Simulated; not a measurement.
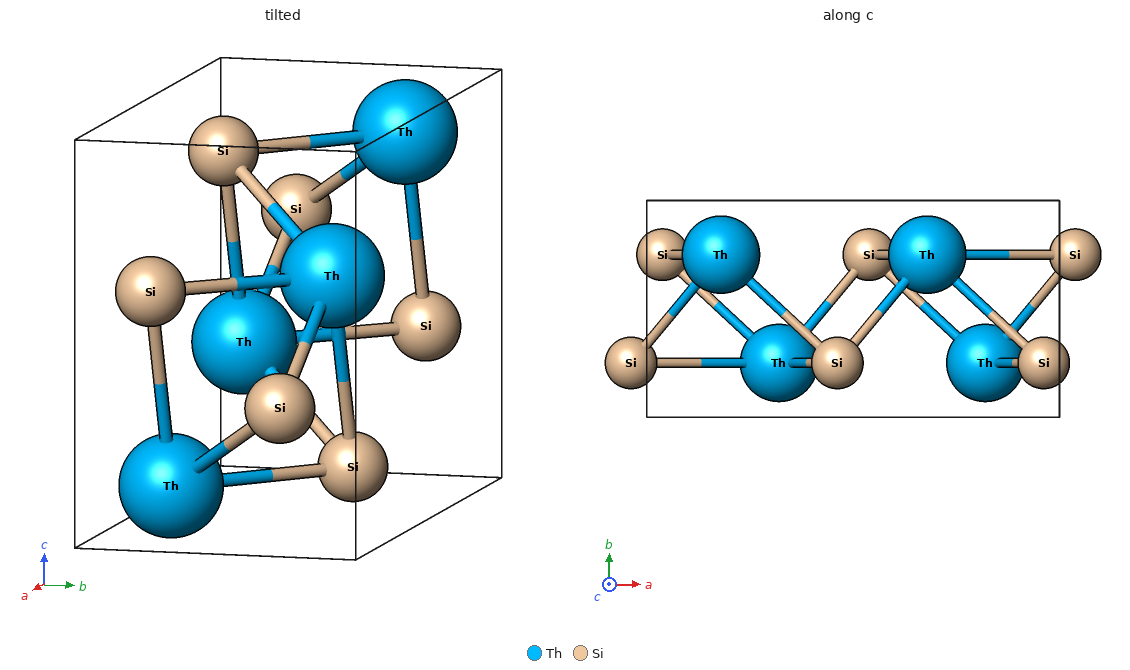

Ball-and-stick representation of a periodic structure, projected slightly off an axis and along the c axis. The wireframe shows the conventional unit cell.

ThSi, space group Pnma (No. 62), a = 7.924 Å, b = 4.157 Å, c = 5.900 Å, α = 90.00°, β = 90.00°, γ = 90.00°. Origin of the cell: a structure type known for this compound. Earlier steps of the study may have refined or changed the cell and positions. It went into a calculation with the program.

This one geometry was computed with an electronic-structure code (DFT, plane waves, PAW) at five levels of theory: PBEsol, PBE with spin-orbit coupling, PBE, LDA and r2SCAN.

> Which level gives the highest pressure at this volume, and what does that say about its equilibrium volume?

Highest: r2SCAN (0.5 GPa), which points to the largest equilibrium volume. Lowest, with the smallest volume: LDA (-4.6 GPa). Levels within 0.5 GPa of each other can't be told apart.

> How does the band gap change with the level of theory?

All levels give a metal.

> Collect the results in a table.

| level | cutoff (eV) | k-mesh of the run's cell | gap (eV) | pressure (GPa) |
| --- | --- | --- | --- | --- |
| PBEsol | 420 | 4×8×6 | metal | -3.0 |
| PBE with spin-orbit coupling | 420 | 4×8×6 | metal | -0.4 |
| PBE | 420 | 4×8×6 | metal | 0.0 |
| LDA | 420 | 4×8×6 | metal | -4.6 |
| r2SCAN | 500 | 4×8×6 | metal | 0.5 |

Gaps are taken on the k-mesh, the band path or extra points of each run.

Wall times with 8 atoms in the input: LDA single point, 12 s; PBEsol single point, 12 s; r2SCAN single point, 26 s; PBE single point, 72 s; PBE single point with spin-orbit coupling, 2.1 min. They ran on 4 threads of Arm Neoverse V1. Launch command: `dft run input.yaml --threads 4 --pin off --max-ram 8192MiB --backend cpu --events-out ev --progress --plain --runs-dir out`. This isn't a like-for-like benchmark. The hosts were shared, and the program was a development build.
